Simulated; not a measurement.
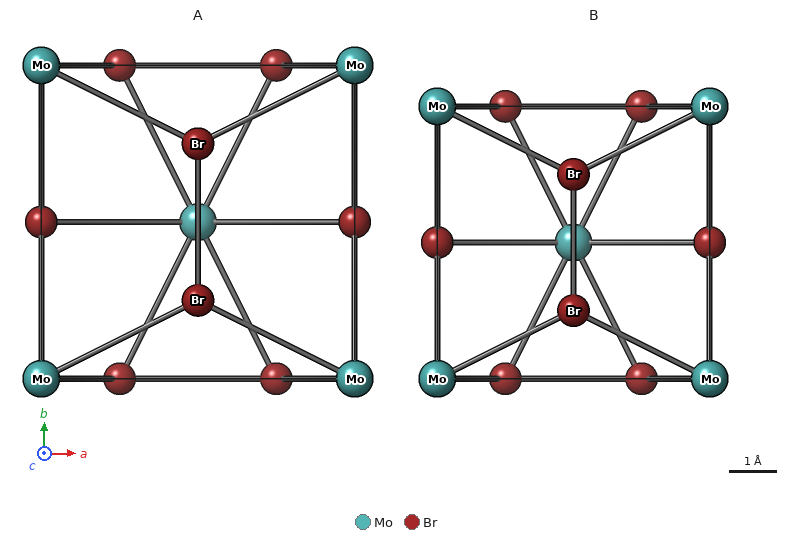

Two geometries of crystalline MoBr3 (built on the A15_223 type) (coarse preliminary run), drawn at one scale. One is the start of a relaxation, the other its converged end. Style: ball-and-stick. Shown: the cell of the calculation, along the c axis.

Theory: DFT r2SCAN, scalar-relativistic, plane waves, PAW. Set-up: plane-wave cutoff 500 eV; k-point mesh 4 × 4 × 4; occupations gaussian; smearing width 0.1 eV; collinear spin; cell and atoms relaxed; force threshold 0.04 eV/Å; at most 70 steps.

Which of the two is the end point?

Answer. Structure B is the relaxed one. Case: A15 type (Pm-3n, No. 223). After 4 accepted moves (5 points after the start) the energy has fallen by 3.279 eV per cell of the calculation. All forces vanish by symmetry, so only the cell relaxes. Pressure: −6.35 GPa at the start and −0.20 GPa at the end. At 1 point the geometry stayed and the basis and grid were re-selected for the new cell (energy shift of 13.0 meV per cell of the calculation at most each time). The atoms keep their places relative to the cell (all moves are under 0.005 Å). Cell: a = b = c 6.711 → 5.833 Å (−13.1 %). Volume −34.3 %. Near-neighbour distances that change, for instance: Br–Mo 3.752 → 3.261 Å, Br–Br 3.356 → 2.917 Å. The space group stays Pm-3n (No. 223). Cost: 3 min on 1 thread of Intel(R) Xeon(R) 6975P-C (Granite Rapids), on a shared host, peak memory 1.2 GiB.
